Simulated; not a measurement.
Band-structure calculation, with input and output: AgBr

The run: band-structure calculation of AgBr (2 atoms in the cell). Method and program: DFT PBE, scalar-relativistic, plane waves, PAW, no spin polarisation.

The structure was made by a generator, so it may or may not be a known phase.

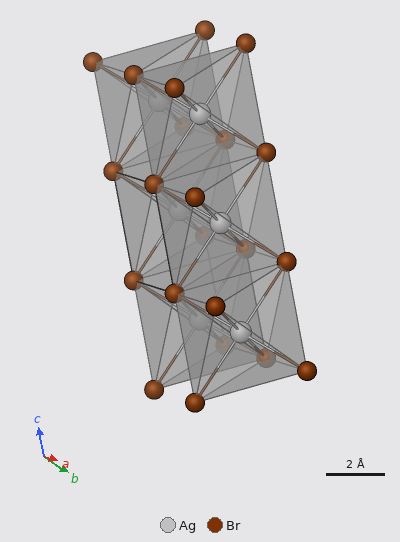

The structure as given in the input (polyhedral view of the cell of the calculation, repeated 2 × 1 × 2, seen slightly off an axis; polyhedra are completed across the faces of the cell).

The input
```yaml
crystal:
  lattice:
    - [-2.0654257768, 2.0654257768, 2.9195965186]
    - [2.0654257768, -2.0654257768, 2.9195965186]
    - [2.0654257768, 2.0654257768, -2.9195965186]
  atoms:
    - { symbol: Ag, position: [0.5, 0.5, 0.0] }
    - { symbol: Br, position: [0.0, 0.0, 0.0] }
basis:
  ecutwfc: 420
kpoints:
  mp_grid: { grid: [10, 10, 10] }
  band_path:
    path:
      - [[0.0, 0.0, 0.0], [0.0, 0.0, 0.5], [0.25, 0.25, 0.25], [0.0, 0.5, 0.0], [0.0, 0.0, 0.0], [0.5, 0.5, -0.5], [0.37511619, 0.62488381, -0.37511619]]
      - [[-0.37511619, 0.37511619, 0.37511619], [0.0, 0.0, 0.0]]
      - [[0.0, 0.0, 0.5], [-0.25023239, 0.25023239, 0.5]]
      - [[0.5, 0.5, -0.25023239], [0.5, 0.5, -0.5]]
    npoints: 14
hamiltonian:
  xc: pbe
scf:
  occupations: { method: gaussian, width: 0.02 }
  n_extra_bands: 6
output:
  forces: true
  stress: true
  eigenvalues: true
  populations: true
  dos: { projected: true, de: 0.02, nscf_kmesh: { grid: [15, 15, 15] } }
  bader: true
  write_density: true
  write_potential: true
  elf: true
  volumetric_format: npy
```

Hardware: 1 thread of Arm Neoverse V2, 24 GiB of memory available, shared host.

Command:
```bash
dft run input.yaml --threads 1 --pin off --max-ram 2560MiB --backend cpu --events-out ev --progress --plain --runs-dir out
```

Output
```
scf.n_extra_bands = 6 over 13 filled bands (N_el = 26.0): the run solves 19 bands
Engine: dft, aarch64-unknown-linux-gnu
Pseudopotentials: kind: paw
Pseudopotential: Ag, paw, valence charge 19, recommended cutoff 420 eV (normal), Ag.paw
Pseudopotential: Br, paw, valence charge 7, recommended cutoff 420 eV (normal), Br.paw
Functional definition: PBE
  parameter kappa = 0.804
  parameter beta = 0.06672455060314922
  exchange = pbe_x(kappa = kappa, mu = beta*pi^2/3)
  correlation = pbe_c(beta = beta)
Crystal: 2 atoms, lattice volume = 49.820 Å³
Basis set: ecut = 420 eV, 941 PW (Γ), exchange–correlation on 60×60×60 points (8 copies of the dense FFT grid, shifted against one another)
Bands: 19, of which v1, the nominal top of the filled ones, is band 13 counted from 1 (12 counted from 0)
Symmetry: 16 space group operations
Space group: I4/mmm (ITA 139), of the structure as read, at distance tolerance 3.7e-5 Å
k-points: 102 of 1000
Non-local potential: Ag, projectors of the file, l = 0: 3, l = 1: 2, l = 2: 2, l = 3: 1
Non-local potential: Br, projectors of the file, l = 0: 2, l = 1: 2, l = 2: 2
PAW form: soft (Blöchl's): semilocal exchange-correlation on the pseudo side does not see the compensation charge
PAW one-centre angular grid: Ag, 590 points (default); XC on 64 Gauss nodes
PAW one-centre angular grid: Br, 110 points (default); XC on 64 Gauss nodes
Initial density: superposition of atomic densities (neutral atoms: chi_scale 0, normalization atom), corrected by the library's trained network
Initial wavefunctions: pseudopotential atomic-orbital guess
Functional: x = pbe(κ = 0.804, μ = 0.2195149727645171), c = pbe(β = 0.06672455060314922)
SCF iter   1: F=—  HF=-10374.364694 eV  |F-HF|=—  |Δ(HF+E_count)|=         —  Δρ=3.11e-4  dr2=4.05e-5  ethr=1.77e-3  ⟨swp⟩=5.1  Hψ=9575  notcnv=0
preconditioner: auto → none  [insulator: Δε(μ)=0.686 eV  Ē_g=12.208 eV  σ=0.020 eV  W_gap=1.00  n_scr=14 (ndim 8)  ℏωp=22.3 eV  f_vac=0.028  D(μ)=0.00/eV (n_scr^D=0)  ε∞_Penn≈4.3]
SCF iter   2: F=—  HF=-10374.366292 eV  |F-HF|=—  |Δ(HF+E_count)|=   1.60e-3  Δρ=2.54e-4  dr2=1.90e-5  ethr=1.56e-7  ⟨swp⟩=4.1  Hψ=5839  notcnv=0  defer=128
SCF iter   3: F=—  HF=-10374.366307 eV  |F-HF|=—  |Δ(HF+E_count)|=   1.43e-5  Δρ=9.56e-5  dr2=2.29e-6  ethr=7.29e-8  ⟨swp⟩=2.0  Hψ=2999  notcnv=0  defer=128
SCF iter   4: F=—  HF=-10374.366314 eV  |F-HF|=—  |Δ(HF+E_count)|=   7.55e-6  Δρ=4.41e-5  dr2=5.37e-7  ethr=8.82e-9  ⟨swp⟩=2.0  Hψ=2551  notcnv=0  defer=128
iter 5 did not close the SCF: its close was put off for the readings that it lacked (scf_convergence_deferred on its scf_iter line)
SCF iter   5: F=-10374.366316 eV  HF=-10374.366316 eV  |F-HF|=9.00e-8  |Δ(HF+E_count)|=   2.25e-6  Δρ=1.19e-5  dr2=4.89e-8  ethr=2.06e-9  ⟨swp⟩=2.0  Hψ=2696  notcnv=0  defer=128
SCF iter   6: F=-10374.366316 eV  HF=-10374.366316 eV  |F-HF|=2.46e-9  |Δ(HF+E_count)|=   1.16e-7  Δρ=4.12e-6  dr2=5.78e-9  ethr=1.88e-10  ⟨swp⟩=10.1  Hψ=12668  notcnv=0
SCF 1 converged in 6 iterations: F = -10374.366316 eV  dr2 = 5.78e-9
  greatest PAW one-centre occupation: 1.000 electrons in one spin orbital (limit 2), on the Ag atom at site 0 (counted from 0), in its partial waves of l = 0
```

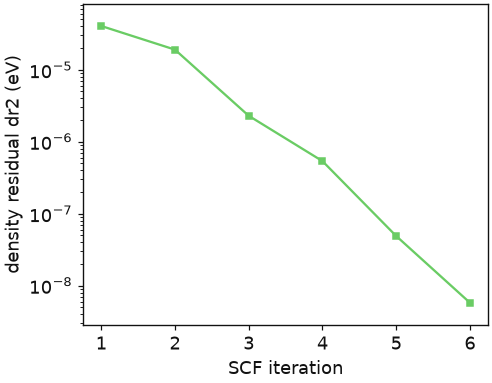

Convergence of the self-consistent field: density residual dr2 against the SCF iteration. The residual falls at every step.

```
NSCF: frozen V_eff on 130 k-points
NSCF: frozen V_eff on 288 k-points
SCF converged after 6 iterations
Free energy (F): -10374.366316 eV
Harris-Foulkes:  -10374.366316 eV  (|F-HF|=2.46e-9)
Internal energy: -10374.366316 eV  (E = F + TS)
E sigma→0 (E₀):  -10374.366316 eV
Fermi energy:    7.696641 eV
--- Per-component energies (eV) ---
  E_band       = -378.552815
  E_kinetic    = 660.784952
  E_local      = -3401.449271  (includes V_loc(G=0)·N_el)
  E_nonlocal   = 153.923753
  E_hartree    = 1485.950832
  E_xc         = -447.008677
  E_vxc        = -335.316997  (∫ρ·V_xc dr)
  E_paw        = -6152.166705  (= ΣΔE_a)
  E_vpaw       = -428.392343  (= ΣTr[D̂ρ^β])
  E_aug_tail   = 0.000310  (compensation charges beyond the density's cutoff)
  E_ewald      = -2674.401511
  E_smearing   = -0.000000  (= −TS)
  E_closure    = 0.000000  (closes the sum)
  Σ components = -10374.366316   (vs F -10374.366316, Δ=0.00e0)
--- Forces (eV/Å), atoms counted from 1 ---
  atom   1  Ag     0.00000000    -0.00000000    -0.00000000
  atom   2  Br    -0.00000000    -0.00000000     0.00000000
  max |Σ_I F_I| component: 1.55e-28 eV/Å
--- Stress (GPa, compression-positive) ---
       -0.005531       0.000000       0.000000
        0.000000      -0.005531       0.000000
        0.000000      -0.000000       0.004214
  P = ⅓ Tr σ = -0.0023 GPa (-0.023 kbar)
--- Band table (eV; the first three rows and the last of 102) ---
  k-point 0: bands = ["-82.5734", "-46.1039", "-46.1038", "-46.1038", "-7.4043", "4.7643", "4.7646", "4.7650", "4.7650", "4.7660", "5.6007", "5.6023", "5.6023", "8.0397", "17.2880", "17.2880", "17.2895", "18.5957", "18.9236"]
  k-point 1: bands = ["-82.5734", "-46.1040", "-46.1040", "-46.1039", "-7.3596", "4.1863", "4.6900", "4.6910", "4.7423", "4.7777", "5.6519", "5.6535", "5.7503", "8.8153", "16.5043", "16.7130", "16.9282", "16.9300", "19.7273"]
  k-point 2: bands = ["-82.5734", "-46.1043", "-46.1041", "-46.1040", "-7.2470", "3.4627", "4.5777", "4.5789", "4.6830", "4.8128", "5.6785", "5.6800", "5.8295", "10.2073", "14.5007", "15.6114", "16.7057", "16.7100", "20.6627"]
  k-point 101: bands = ["-82.5734", "-46.1051", "-46.1044", "-46.1044", "-6.9916", "3.4464", "4.5293", "4.7742", "4.7742", "4.9063", "5.1252", "5.1252", "5.1935", "9.0592", "14.5003", "16.2111", "18.1453", "18.1453", "22.2002"]
--- Löwdin populations: 2 sites ---
  site symbol       q [e]
     0     Ag     18.4888
     1     Br      7.4281
  spilling = 0.003199 (of n_electrons = 26.000000)
--- Bader charges: 2 sites ---
  site symbol  charge [e]  shift [e]
     0     Ag      0.4817     0.0000
     1     Br     -0.4817     0.0000
  estimated error of the sums over rays = 2.5e-4 e
```

File bader_charges.tsv
```
# site	symbol	x_ang	y_ang	z_ang	partial_charge_e	electrons	volume_ang3	relative_density_drop	shared_charge_e	partial_wave_shift_e
# quadrature_error_electrons = 2.5e-4
0	Ag	0.0000	0.0000	2.9196	0.48174	46.51826	21.09	-	0.48174	0.00000
1	Br	0.0000	0.0000	0.0000	-0.48174	35.48174	28.73	-	-0.48174	0.00000
```

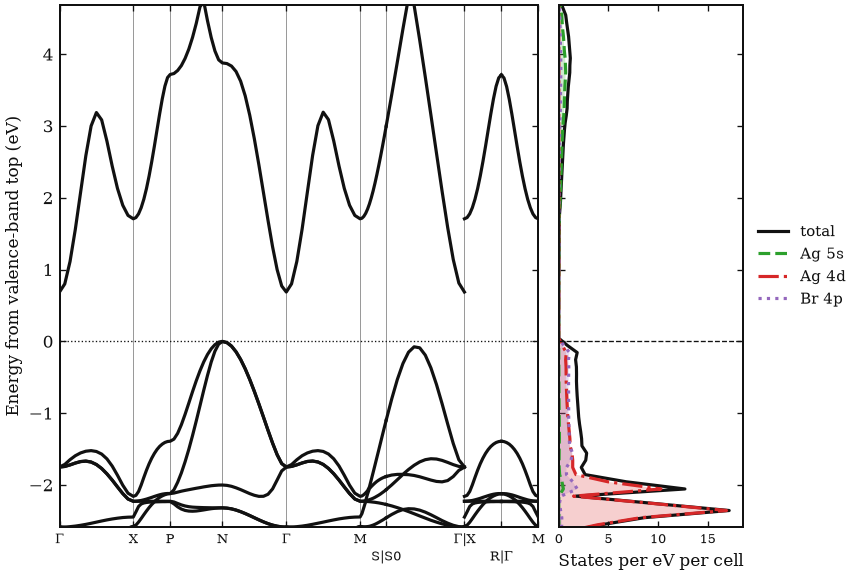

Band structure along Γ–X–P–N–Γ–M–S|S0–Γ|X–R|Γ–M and density of states (projected on Löwdin-orthogonalised atomic shells), with energies from the valence-band top. There is a gap of 0.69 eV on this path, indirect, from N to Γ.

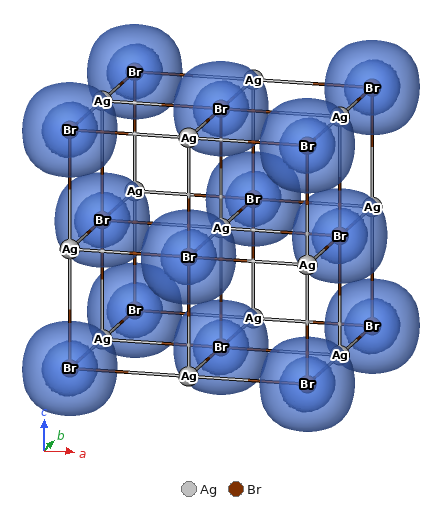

Isosurface of the ELF at 0.75 (blue), seen slightly off an axis. Core shells and regions of very low density are left out. Sticks mark near contacts. The outline is the cell set on symmetry axes. Along the contacts the grid gives the following. Ag–Br (2.92 Å): the ELF peaks at about 0.90 in the valence shell of Br, 0.8 Å from its nucleus, and drops to about 0.10 between the two atoms (a largely ionic contact). The fields are those of the smooth PAW valence density.

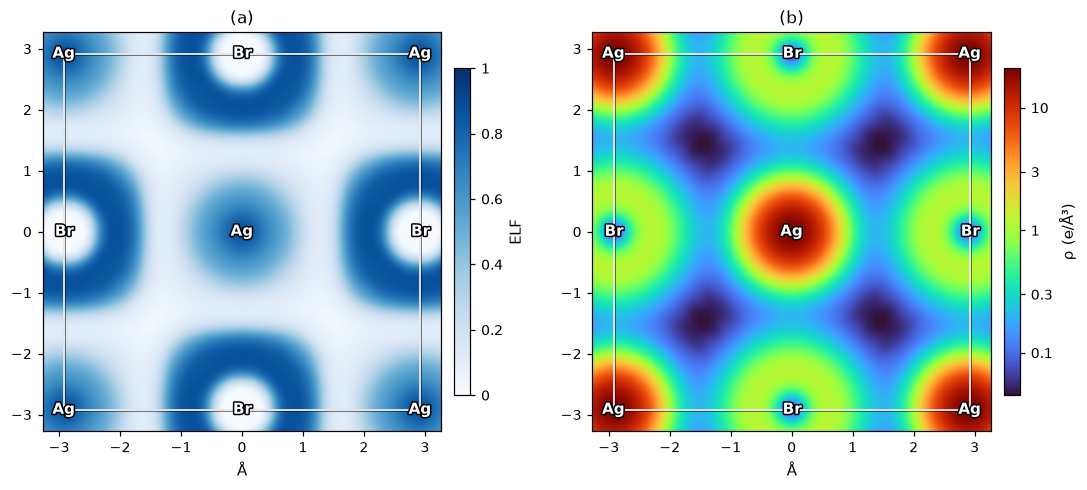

(a) electron localisation function; (b) valence pseudo-density on the (100) plane of the conventional cell. The plane passes through Ag and Br nuclei. Away from the nuclei the density in this plane falls to 0.05 e/Å³ at its lowest. The strong features right at Ag lie inside the PAW spheres (semicore, d or f shells) and say nothing about bonding.

Summary

| quantity | value |
| --- | --- |
| outcome | converged |
| space group (tolerance 0.01 Å) | Fm-3m (225) |
| electrons treated | 26 |
| free energy | −10374.3663 eV |
| Fermi energy | 7.697 eV |
| gap on the k-point mesh | 0.69 eV |
| gap on the band path | 0.69 eV |
| pressure | 0.00 GPa |
| largest force (length of the vector) | under 0.001 eV/Å |
| wall time | 21 s |
| peak memory | 0.41 GiB |
